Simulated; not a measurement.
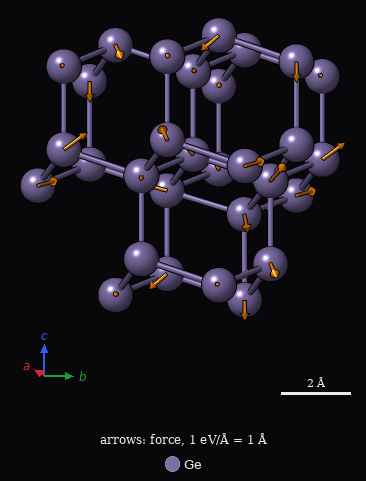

Starting geometry of a defect cell of composition Ge with the computed forces as orange arrows. Style: ball-and-stick. Shown: the atoms within 5.0 Å of the atom that moves most (axes of the conventional cell (3 times the calculation's cell)), from a free direction. Lengths and directions refer to the drawn axes.

It is an interstitial Ge in diamond Ge. The run prepares the start of a later molecular dynamics calculation, from a guessed geometry.

Theory: DFT PBEsol, scalar-relativistic, plane waves, PAW. Settings: plane-wave cutoff 420 eV; k-point mesh 2 × 2 × 2; occupations fermi dirac; smearing width 0.15 eV; no spin polarisation; atoms relaxed in a fixed cell; force threshold 0.08 eV/Å; at most 25 steps.

What follows when this structure is relaxed?

It isn't relaxed: the largest force vector, on a Ge atom, is 1.29 eV/Å. The atoms end up moving mostly along the starting forces (cosine between the two patterns 0.96). Over 2 geometry steps the energy falls by 0.282 eV per cell of the calculation. Largest force component: 0.95 eV/Å at the start, 0.061 eV/Å at the end. The atom that moves furthest is a Ge atom (0.070 Å along [2 −2 1]). The cell doesn't change. Near-neighbour distances that change, for instance: Ge–Ge 2.410 → 2.492 Å, Ge–Ge 2.451 → 2.509 Å, Ge–Ge 2.451 → 2.400 Å, Ge–Ge 2.451 → 2.421 Å. Among the angles between lasting bonds that change: Ge–Ge–Ge 109.5° → 113.0°.

Limits of the set-up: the k-point mesh may be coarse for a cell with partly filled bands; the program's low-accuracy preset was used; the periodic images lie only 8.0 Å apart, so the values are limited by the cell's size.

The PBEsol relaxation behind this (17 atoms in its input) took 34 s of wall time on 2 threads of Arm Neoverse V2, with a peak memory of 1 GiB. Command: `dft run input.yaml --threads 2 --pin off --max-ram 5120MiB --backend cpu --events-out ev --progress --plain --runs-dir out`. The host was shared, and the program was a development build.
